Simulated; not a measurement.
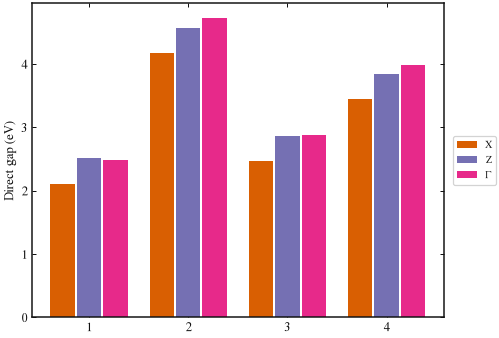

Direct gap at each named k point, by several methods on one cell of CaTi2PbO6 (cubic perovskite A host type before relaxing), space group P4/mmm (No. 123), 10 atoms in the cell, relaxed with r2SCAN; a = 3.892 Å, c = 7.795 Å (tetragonal axes). All runs are without spin-orbit coupling and carry no moments. The cell is at 4 GPa in PBE. The smallest gap is indirect or lies off these points.

Which column is which method? They are HSE06, PBE0, r2SCAN and PBE.

Answer. 1 is PBE; 2 is PBE0; 3 is r2SCAN; 4 is HSE06.

```csv
method,program,X (eV),Z (eV),Γ (eV)
PBE,unnamed code,2.11,2.51,2.48
r2SCAN,unnamed code,2.47,2.87,2.88
HSE06,unnamed code,3.45,3.84,3.99
PBE0,unnamed code,4.17,4.57,4.72
```

Does HSE06 open these direct gaps by one amount over PBE?

Answer. The shifts are +1.34 eV at X, +1.33 eV at Z and +1.51 eV at Γ, and at points that aren't plotted +1.28 eV (R), +1.64 eV (M) and +1.63 eV (A): over the named points that both runs hold, a spread of 0.36 eV on a mean of 1.46 eV, so one shift describes them only roughly.

Settings. PBE: built-in PAW set, 6×6×4 k mesh, 420 eV cutoff, Fermi-Dirac smearing of 0.02 eV. r2SCAN: built-in PAW set, 6×6×4 k mesh, 500 eV cutoff, fixed occupations. HSE06: built-in PAW set, 4×4×2 k mesh, 420 eV cutoff, fixed occupations. PBE0: built-in PAW set, 4×4×2 k mesh, 420 eV cutoff, fixed occupations.

Spin-orbit coupling is left out, which matters for Pb. The cell was built by a generator and needn't be a form met in nature. r2SCAN, HSE06 and PBE0: the PAW data sets were made with another functional. HSE06 and PBE0: the k mesh is thin for exact exchange. Over all k points computed the smallest gap is 1.96 eV in PBE, 2.33 eV in r2SCAN, 3.29 eV in HSE06 and 4.01 eV in PBE0.

Wall time of the runs with 10 atoms in the input: PBE band structure, 8.2 s; r2SCAN single point, 10 s; PBE0 single point, 66 s; HSE06 single point, 78 s. They ran on 4 threads of Arm Neoverse V1. Launch command: `dft run input.yaml --threads 4 --pin off --max-ram 6451MiB --backend cpu --events-out ev --progress --plain --runs-dir out`. This isn't a like-for-like benchmark. The machines were shared with other jobs. The program was a development build.
